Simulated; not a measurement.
Geometry relaxation, with input and output: TiSi₁₆ (part 1 of 2)

System: TiSi₁₆ (defect cell, 17 atoms in the cell).
Method: DFT PBE, scalar-relativistic, plane waves, PAW, PAW set soft_1, no spin polarisation.

It belongs to a series of runs on one base structure; here: start relaxed.

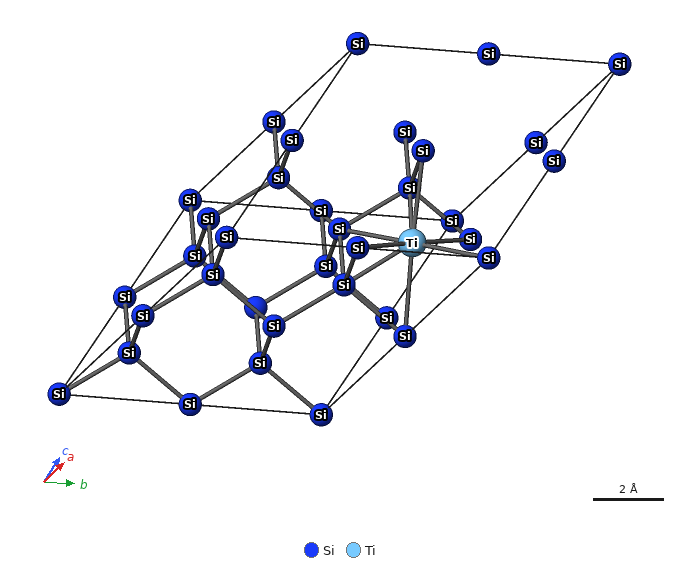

The starting structure (ball-and-stick view of the cell of the calculation, seen at an oblique angle). An atom can appear more than once, as a periodic image. Near neighbours in the periodic cell (some may lie outside the picture): Si has 4 Si at 2.35 Å and 1 Ti at 2.32 to 2.76 Å; Si has 4 Si at 2.35 Å; Ti has 10 Si at 2.32 to 2.76 Å.

**Summary**

| quantity | value |
| --- | --- |
| outcome | converged |
| electrons treated | 76 |
| free energy | −12670.2764 eV |
| Fermi energy | 7.585 eV |
| final volume | 320.21 Å³ |
| largest force (length of the vector) at the end | 0.032 eV/Å |
| hardware | 1 thread of Intel Xeon (Sapphire Rapids), 64 GiB of memory available, shared host |
| wall time | 22 s |
| peak memory | 0.63 GiB |

**Remarks**

The k-point mesh may be coarse for a cell of this size, so the results may not be converged.

**Input**
```yaml
crystal:
  lattice:
    - [0.0, 5.43, 5.43]
    - [5.43, 0.0, 5.43]
    - [5.43, 5.43, 0.0]
  atoms:
    - { symbol: Si, position: [0.0, 0.0, 0.0] }
    - { symbol: Si, position: [0.125, 0.125, 0.125] }
    - { symbol: Si, position: [0.0, 0.0, 0.5] }
    - { symbol: Si, position: [0.125, 0.125, 0.625] }
    - { symbol: Si, position: [0.0, 0.5, 0.0] }
    - { symbol: Si, position: [0.125, 0.625, 0.125] }
    - { symbol: Si, position: [0.0, 0.5, 0.5] }
    - { symbol: Si, position: [0.125, 0.625, 0.625] }
    - { symbol: Si, position: [0.5, 0.0, 0.0] }
    - { symbol: Si, position: [0.625, 0.125, 0.125] }
    - { symbol: Si, position: [0.5, 0.0, 0.5] }
    - { symbol: Si, position: [0.625, 0.125, 0.625] }
    - { symbol: Si, position: [0.5, 0.5, 0.0] }
    - { symbol: Si, position: [0.625, 0.625, 0.125] }
    - { symbol: Si, position: [0.5, 0.5, 0.5] }
    - { symbol: Si, position: [0.625, 0.625, 0.625] }
    - { symbol: Ti, position: [0.7517569, 0.7410566, 0.2514649] }
basis:
  ecutwfc: 420.0
kpoints:
  mp_grid: { grid: [2, 2, 2] }
hamiltonian:
  xc: pbe
  pseudopotentials: { kind: paw, paw: { folder: soft_1 } }
scf:
  occupations: { method: fermi_dirac, width: 0.05 }
  lower_state_search: "off"
relax:
  f_tol: 0.08
  max_steps: 25
  adjacent_minimum: "off"
output:
  write_density: true
  write_potential: true
  elf: true
  volumetric_format: npy
```

Run as:
```bash
dft run input.yaml --threads 1 --pin off --max-ram 3072MiB --backend cpu --events-out ev --progress --plain --runs-dir out
```

**Log**
```
Engine: dft, x86_64-unknown-linux-gnu
Pseudopotentials: kind: paw
Pseudopotential: Si, paw, valence charge 4, recommended cutoff 420 eV (normal), [file]
Pseudopotential: Ti, paw, valence charge 12, recommended cutoff 420 eV (normal), [file]
Functional definition: PBE
  parameter kappa = 0.804
  parameter beta = 0.06672455060314922
  exchange = pbe_x(kappa = kappa, mu = beta*pi^2/3)
  correlation = pbe_c(beta = beta)
Crystal: 17 atoms, lattice volume = 320.206 Å³
Basis set: ecut = 420 eV, 6231 PW (Γ), exchange–correlation on 108×108×108 points (8 copies of the dense FFT grid, shifted against one another)
Bands: 55, of which v1, the nominal top of the filled ones, is band 38 counted from 1 (37 counted from 0)
Symmetry: 1 space group operations
Space group: P1 (ITA 1), of the structure as read, at distance tolerance 6.8e-5 Å
k-points: 8
Non-local potential: Si, projectors of the file, l = 0: 2, l = 1: 2, l = 2: 1
Non-local potential: Ti, projectors of the file, l = 0: 3, l = 1: 2, l = 2: 3, l = 3: 1
PAW form: soft (Blöchl's): semilocal exchange-correlation on the pseudo side does not see the compensation charge
PAW one-centre angular grid: Si, 110 points (default); XC on 64 Gauss nodes
PAW one-centre angular grid: Ti, 590 points (default); XC on 64 Gauss nodes
Initial density: superposition of atomic densities (chi_scale 0.1, normalization cell, long waves kept (reshape's long-wave potential 0.02 eV rms))
Initial wavefunctions: pseudopotential atomic-orbital guess
Functional: x = pbe(κ = 0.804, μ = 0.2195149727645171), c = pbe(β = 0.06672455060314922)
SCF iter   1: F=—  HF=-12677.507242 eV  |F-HF|=—  |Δ(HF+E_count)|=         —  Δρ=9.93e-2  dr2=8.62e1  ethr=3.10e-3  ⟨swp⟩=7.6  Hψ=2319  notcnv=0  defer=23
preconditioner: auto → Kerker (q_TF=auto, 2.147 Å⁻¹)  [metal: Δε(μ)=0.007 eV  Ē_g=7.608 eV  σ=0.050 eV  W_gap=0.04  n_scr=58 (ndim 8)  ℏωp=17.1 eV  f_vac=0.000  D(μ)=15.73/eV (n_scr^D=136)]
SCF iter   2: F=—  HF=-12672.288804 eV  |F-HF|=—  |Δ(HF+E_count)|=    5.22e0  Δρ=4.75e-2  dr2=2.27e1  ethr=3.10e-3  ⟨swp⟩=4.6  Hψ=1014  notcnv=0  defer=46
SCF iter   3: F=—  HF=-12669.909049 eV  |F-HF|=—  |Δ(HF+E_count)|=    2.38e0  Δρ=7.51e-3  dr2=4.44e-1  ethr=3.10e-3  ⟨swp⟩=4.1  Hψ=876  notcnv=0  defer=46
SCF iter   4: F=—  HF=-12669.881944 eV  |F-HF|=—  |Δ(HF+E_count)|=   2.71e-2  Δρ=2.26e-3  dr2=2.74e-2  ethr=5.85e-4  ⟨swp⟩=3.8  Hψ=611  notcnv=0  defer=31
SCF iter   5: F=—  HF=-12669.891996 eV  |F-HF|=—  |Δ(HF+E_count)|=   1.01e-2  Δρ=6.26e-4  dr2=2.41e-3  ethr=3.61e-5  ⟨swp⟩=2.5  Hψ=801  notcnv=0  defer=31
SCF iter   6: F=—  HF=-12669.893081 eV  |F-HF|=—  |Δ(HF+E_count)|=   1.09e-3  Δρ=1.81e-4  dr2=1.55e-4  ethr=3.17e-6  ⟨swp⟩=2.0  Hψ=650  notcnv=0  defer=31
SCF iter   7: F=-12669.893125 eV  HF=-12669.893131 eV  |F-HF|=5.68e-6  |Δ(HF+E_count)|=   4.94e-5  Δρ=6.24e-5  dr2=1.58e-5  ethr=1.32e-7  ⟨swp⟩=10.1  Hψ=3494  notcnv=0
SCF 1 converged in 7 iterations: F = -12669.893125 eV  dr2 = 1.58e-5
  greatest PAW one-centre occupation: 0.998 electrons in one spin orbital (limit 2), on the Ti atom at site 16 (counted from 0), in its partial waves of l = 0
relax step   1: F+E_penalty+E_count = -12669.89312508 eV  Δ(F+E_penalty+E_count) = +0.000e0 eV  max|allowed force component| = 1.198e0 eV/Å  Δτ_max = 0.0000 Å  (7 SCF iters, dr2 threshold 1.00e-4 eV, accepted)
Initial density: handed on by an earlier stage of this run
Initial wavefunctions: those handed on with the density
iter 1 solved again at ethr=1.08e-3 eV; its pass at ethr=3.10e-3 eV (dr2=8.23e-1 eV) is discarded
SCF iter   1: F=—  HF=-12670.335810 eV  |F-HF|=—  |Δ(HF+E_count)|=         —  Δρ=8.85e-3  dr2=8.21e-1  ethr=1.08e-3  ⟨swp⟩=1.0  Hψ=1650  notcnv=0  defer=27
preconditioner: auto → Kerker (q_TF=auto, 2.147 Å⁻¹)  [metal: Δε(μ)=0.084 eV  Ē_g=7.621 eV  σ=0.050 eV  W_gap=0.40  n_scr=58 (ndim 8)  ℏωp=17.1 eV  f_vac=0.000  D(μ)=11.78/eV (n_scr^D=88)]
SCF iter   2: F=—  HF=-12670.274523 eV  |F-HF|=—  |Δ(HF+E_count)|=   6.13e-2  Δρ=4.24e-3  dr2=2.14e-1  ethr=1.08e-3  ⟨swp⟩=2.0  Hψ=471  notcnv=0  defer=27
SCF iter   3: F=—  HF=-12670.252283 eV  |F-HF|=—  |Δ(HF+E_count)|=   2.22e-2  Δρ=5.57e-4  dr2=1.63e-3  ethr=2.81e-4  ⟨swp⟩=3.0  Hψ=594  notcnv=0  defer=27
SCF iter   4: F=—  HF=-12670.252616 eV  |F-HF|=—  |Δ(HF+E_count)|=   3.33e-4  Δρ=1.55e-4  dr2=1.63e-4  ethr=2.15e-6  ⟨swp⟩=2.8  Hψ=792  notcnv=0  defer=27
iter 5 did not close the SCF: its close was put off for the readings that it lacked (scf_convergence_deferred on its scf_iter line)
SCF iter   5: F=-12670.252603 eV  HF=-12670.252607 eV  |F-HF|=4.30e-6  |Δ(HF+E_count)|=   9.14e-6  Δρ=4.25e-5  dr2=1.79e-5  ethr=2.14e-7  ⟨swp⟩=2.0  Hψ=537  notcnv=0  defer=27
SCF iter   6: F=-12670.252608 eV  HF=-12670.252609 eV  |F-HF|=7.52e-7  |Δ(HF+E_count)|=   1.50e-6  Δρ=1.59e-5  dr2=2.12e-6  ethr=2.36e-8  ⟨swp⟩=9.8  Hψ=3381  notcnv=0
SCF 2 converged in 6 iterations: F = -12670.252608 eV  dr2 = 2.12e-6
  greatest PAW one-centre occupation: 0.999 electrons in one spin orbital (limit 2), on the Ti atom at site 16 (counted from 0), in its partial waves of l = 0
relax step   2: F+E_penalty+E_count = -12670.25260792 eV  Δ(F+E_penalty+E_count) = -3.595e-1 eV  max|allowed force component| = 3.233e-1 eV/Å  Δτ_max = 0.0560 Å  (6 SCF iters, dr2 threshold 8.97e-5 eV, accepted)
SCF iter   1: F=—  HF=-12670.285277 eV  |F-HF|=—  |Δ(HF+E_count)|=         —  Δρ=3.06e-3  dr2=9.91e-2  ethr=1.12e-3  ⟨swp⟩=3.9  Hψ=814  notcnv=0  defer=27
preconditioner: auto → Kerker (q_TF=auto, 2.147 Å⁻¹)  [metal: Δε(μ)=0.075 eV  Ē_g=7.593 eV  σ=0.050 eV  W_gap=0.36  n_scr=58 (ndim 8)  ℏωp=17.1 eV  f_vac=0.000  D(μ)=12.46/eV (n_scr^D=112)]
SCF iter   2: F=—  HF=-12670.279467 eV  |F-HF|=—  |Δ(HF+E_count)|=   5.81e-3  Δρ=1.51e-3  dr2=2.82e-2  ethr=1.30e-4  ⟨swp⟩=1.9  Hψ=532  notcnv=0  defer=27
SCF iter   3: F=—  HF=-12670.276385 eV  |F-HF|=—  |Δ(HF+E_count)|=   3.08e-3  Δρ=1.60e-4  dr2=1.44e-4  ethr=3.71e-5  ⟨swp⟩=2.0  Hψ=426  notcnv=0  defer=27
SCF iter   4: F=—  HF=-12670.276395 eV  |F-HF|=—  |Δ(HF+E_count)|=   1.03e-5  Δρ=4.37e-5  dr2=1.05e-5  ethr=1.89e-7  ⟨swp⟩=3.2  Hψ=760  notcnv=0  defer=27
iter 5 did not close the SCF: its close was put off for the readings that it lacked (scf_convergence_deferred on its scf_iter line)
SCF iter   5: F=-12670.276392 eV  HF=-12670.276394 eV  |F-HF|=1.91e-6  |Δ(HF+E_count)|=   8.51e-7  Δρ=1.28e-5  dr2=2.85e-6  ethr=1.38e-8  ⟨swp⟩=2.1  Hψ=651  notcnv=0  defer=27
SCF iter   6: F=-12670.276394 eV  HF=-12670.276394 eV  |F-HF|=2.20e-7  |Δ(HF+E_count)|=   1.67e-7  Δρ=5.01e-6  dr2=3.64e-7  ethr=3.75e-9  ⟨swp⟩=9.0  Hψ=3045  notcnv=0
SCF 3 converged in 6 iterations: F = -12670.276394 eV  dr2 = 3.64e-7
relax step   3: F+E_penalty+E_count = -12670.27639373 eV  Δ(F+E_penalty+E_count) = -2.379e-2 eV  max|allowed force component| = 2.771e-2 eV/Å  Δτ_max = 0.0217 Å  (6 SCF iters, dr2 threshold 6.53e-6 eV, accepted)
iter 1 solved again at ethr=4.80e-10 eV; its pass at ethr=3.10e-3 eV (dr2=3.65e-7 eV) is discarded
SCF iter   1: F=—  HF=-12670.276433 eV  |F-HF|=—  |Δ(HF+E_count)|=         —  Δρ=5.10e-6  dr2=3.65e-7  ethr=4.80e-10  ⟨swp⟩=1.0  Hψ=1088  notcnv=0  defer=27
preconditioner: auto → Kerker (q_TF=auto, 2.147 Å⁻¹)  [metal: Δε(μ)=0.067 eV  Ē_g=7.583 eV  σ=0.050 eV  W_gap=0.32  n_scr=58 (ndim 8)  ℏωp=17.1 eV  f_vac=0.000  D(μ)=13.14/eV (n_scr^D=112)]
SCF iter   2: F=—  HF=-12670.276394 eV  |F-HF|=—  |Δ(HF+E_count)|=   3.91e-5  Δρ=3.28e-6  dr2=1.68e-7  ethr=4.80e-10  ⟨swp⟩=2.0  Hψ=682  notcnv=0  defer=27
iter 3 did not close the SCF: its close was put off for the readings that it lacked (scf_convergence_deferred on its scf_iter line)
SCF iter   3: F=-12670.276394 eV  HF=-12670.276394 eV  |F-HF|=1.76e-9  |Δ(HF+E_count)|=  3.53e-10  Δρ=1.12e-6  dr2=1.01e-8  ethr=2.20e-10  ⟨swp⟩=2.1  Hψ=567  notcnv=0  defer=27
iter 4 did not close the SCF: its close was put off for the readings that it lacked (scf_convergence_deferred on its scf_iter line)
SCF iter   4: F=-12670.276394 eV  HF=-12670.276394 eV  |F-HF|=7.64e-11  |Δ(HF+E_count)|=   1.60e-9  Δρ=3.06e-7  dr2=6.32e-10  ethr=1.33e-11  ⟨swp⟩=2.2  Hψ=601  notcnv=0  defer=27
iter 5 did not close the SCF: its close was put off for the readings that it lacked (scf_convergence_deferred on its scf_iter line)
SCF iter   5: F=-12670.276394 eV  HF=-12670.276394 eV  |F-HF|=0.00e0  |Δ(HF+E_count)|=  9.64e-11  Δρ=5.70e-8  dr2=1.29e-11  ethr=1.00e-12  ⟨swp⟩=2.0  Hψ=629  notcnv=0  defer=27
SCF iter   6: F=-12670.276394 eV  HF=-12670.276394 eV  |F-HF|=0.00e0  |Δ(HF+E_count)|=  3.64e-12  Δρ=1.93e-8  dr2=1.82e-12  ethr=1.00e-12  ⟨swp⟩=5.0  Hψ=1824  notcnv=0
SCF 4 converged in 6 iterations: F = -12670.276394 eV  dr2 = 1.82e-12
relax step   4: F+E_penalty+E_count = -12670.27639394 eV  Δ(F+E_penalty+E_count) = -2.077e-7 eV  max|allowed force component| = 2.787e-2 eV/Å  Δτ_max = 0.0000 Å  (6 SCF iters, accepted)
```

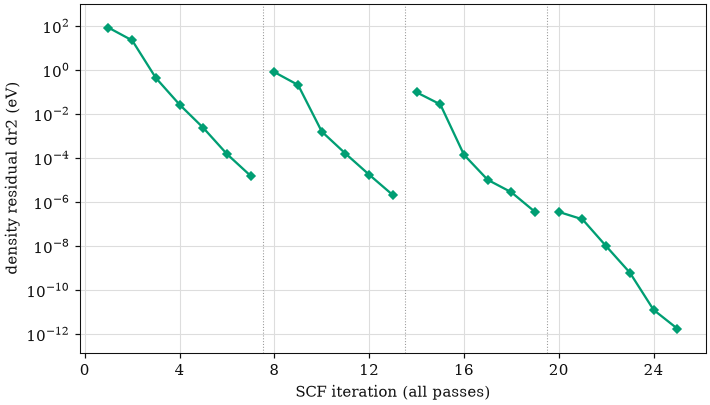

Convergence of the self-consistent field: density residual dr2 against the SCF iteration. The dotted lines part the SCF passes of the relaxation: geometry steps, rejected trials and re-solves on a re-selected basis. The passes take 7, 6, 6 and 6 iterations.

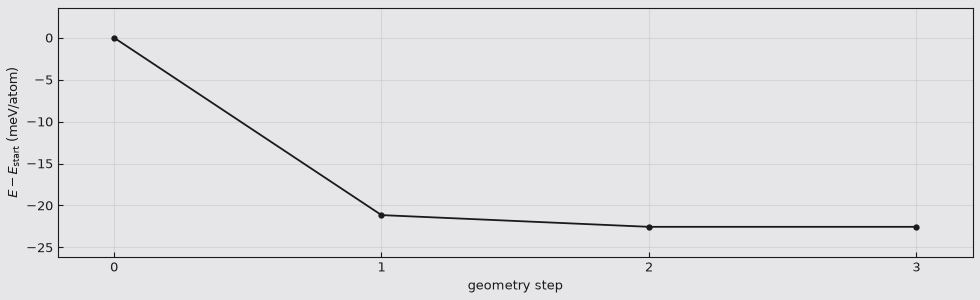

Progress of the relaxation, step by step (the first geometry is step 0 here and step 1 in the log).

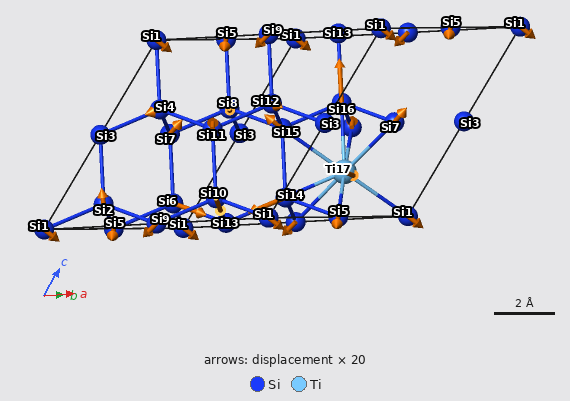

The starting structure with the displacements as orange arrows, magnified 20 times (ball-and-stick view of the cell of the calculation, seen at an oblique angle). After 3 geometry steps the energy has fallen by 22.5 meV per atom. Largest force component: 1.2 eV/Å at the start, 0.028 eV/Å at the end. The largest moves, 0.076 Å, are those of Si6 and Si16. By element the largest moves are Si 0.076 Å, Ti 0.055 Å. The cell doesn't change. Distances before and after: Si14–Ti17 2.316 → 2.424 Å, Si16–Ti17 2.343 → 2.426 Å, Si5–Ti17 2.675 → 2.754 Å, Si15–Ti17 2.676 → 2.754 Å. Among the angles that change: Si2–Si5–Si8 109.5° → 112.2°, Si11–Si16–Ti17 71.9° → 69.6°, Si8–Si5–Ti17 126.1° → 123.9°. (Atoms are counted from 1 in the order of the input.)

```
NSCF: frozen V_eff on 8 k-points
the band table was solved once a step of the walk had ended and its energy, with any forces and stress, was formed, with the checks that follow a solve (2609 applications of the Hamiltonian). They found nothing against the state; the energy, forces and stress were not computed again (output.eigenvalues in the input reference)
SCF converged after 6 iterations
Free energy (F): -12670.276394 eV
Harris-Foulkes:  -12670.276394 eV  (|F-HF|=0.00e0)
Internal energy: -12670.178795 eV  (E = F + TS)
E sigma→0 (E₀):  -12670.227594 eV
Entropy (-TS):   -0.097599 eV (-5.741 meV/atom)
Fermi energy:    7.585077 eV
--- Per-component energies (eV) ---
  E_band       = -107.212650
  E_kinetic    = 946.384795
  E_local      = -2116.983288  (includes V_loc(G=0)·N_el)
  E_nonlocal   = 427.035246
  E_hartree    = 876.544774
  E_xc         = -1023.396406
  E_vxc        = -915.007681  (∫ρ·V_xc dr)
  E_paw        = -9229.343881  (= ΣΔE_a)
  E_vpaw       = -201.731783  (= ΣTr[D̂ρ^β])
  E_aug_tail   = 0.000518  (compensation charges beyond the density's cutoff)
  E_ewald      = -2550.420554
  E_smearing   = -0.097599  (= −TS)
  E_closure    = -0.000000  (closes the sum)
  Σ components = -12670.276394   (vs F -12670.276394, Δ=0.00e0)
```
